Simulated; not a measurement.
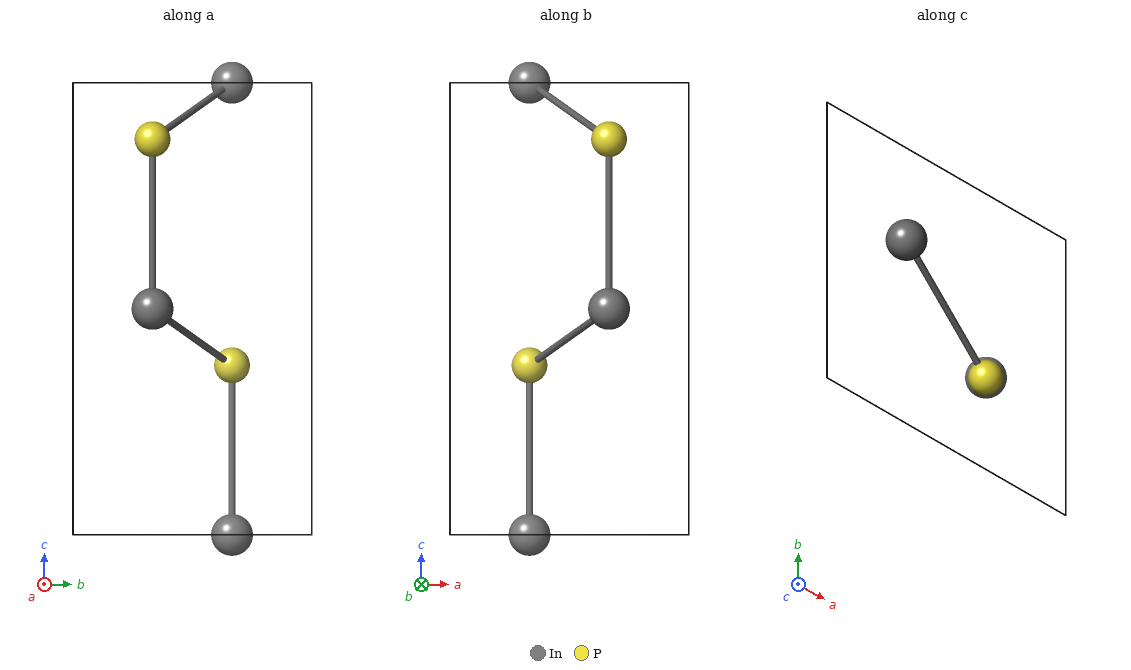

Structure drawing (ball-and-stick), viewed along the a axis, along the b axis and along the c axis. The parallelepiped is the conventional unit cell.

Lattice parameters: a = 4.3371 Å, b = 4.3371 Å, c = 7.1187 Å, α = 90.000°, β = 90.000°, γ = 120.000°.

Q: Give the structure in the form of a CIF with its space group and independent sites.

A:
```cif
data_structure
_symmetry_space_group_name_H-M 'P 63 m c'
_symmetry_Int_Tables_number 186
_cell_length_a 4.3371
_cell_length_b 4.3371
_cell_length_c 7.1187
_cell_angle_alpha 90.000
_cell_angle_beta 90.000
_cell_angle_gamma 120.000
_cell_volume 115.96
loop_
_atom_site_label
_atom_site_type_symbol
_atom_site_symmetry_multiplicity
_atom_site_Wyckoff_symbol
_atom_site_fract_x
_atom_site_fract_y
_atom_site_fract_z
_atom_site_occupancy
In1 In 2 b 0.3333 0.6667 0.9999 1
P1 P 2 b 0.3333 0.6667 0.3751 1
```

Provenance: a structure type filled with these elements by a generator (whether the compound takes this form wasn't checked). The cell was then strained or its atoms displaced on purpose. A calculation with the program used it as input.

At this level of theory the cell isn't at rest (stretched, at -4 GPa), so its distances can differ from those at equilibrium, the more so the softer the solid.

Run time: the PBE single point behind this (4 atoms in its input) needed 6.1 s of wall time on 2 threads of AMD EPYC 7R13 (Zen 3), with a peak memory of 0.63 GiB. The command was `dft run input.yaml --threads 2 --pin off --max-ram 20275MiB --backend cpu --events-out ev --progress --plain --runs-dir out`. The host was shared, so the time is rough. The program was a development build.
